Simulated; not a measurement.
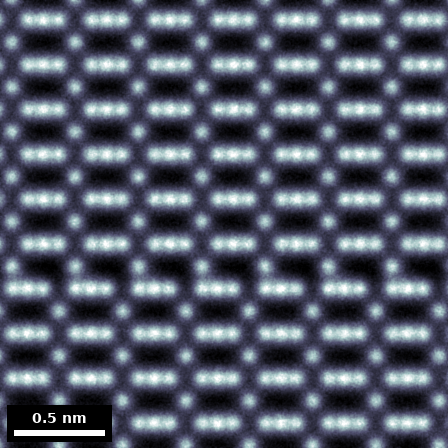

Integrated-DPC-like image of Si (Pm-3n, No. 223) along [110]. Simulated as the projected potential of neutral atoms (B = 0.8 Å²) blurred by a 0.50 Å probe, the thin-sample limit of integrated differential phase contrast. Shot noise was added.

One planar defect was built into the perfect crystal by geometry alone, without relaxation. Host structure: the input geometry of a calculation; the starting structure was generated, so it need not be a known form of this composition.

**Find the planar defect and say what kind it is.**

A planar fault (a stacking fault) runs horizontally about 15 Å below the top edge. The part above it is shifted along the boundary by 1/4 of the 3.49 Å repeat of the rows (0.9 Å to the right, the same as 2.6 Å to the left); both parts keep the same orientation.

Cost: the run behind this (8 atoms in its input) needed 0.95 s on 4 threads of Arm Neoverse V2, with a peak memory of 0.39 GiB. The host was shared, and the program was a development build.
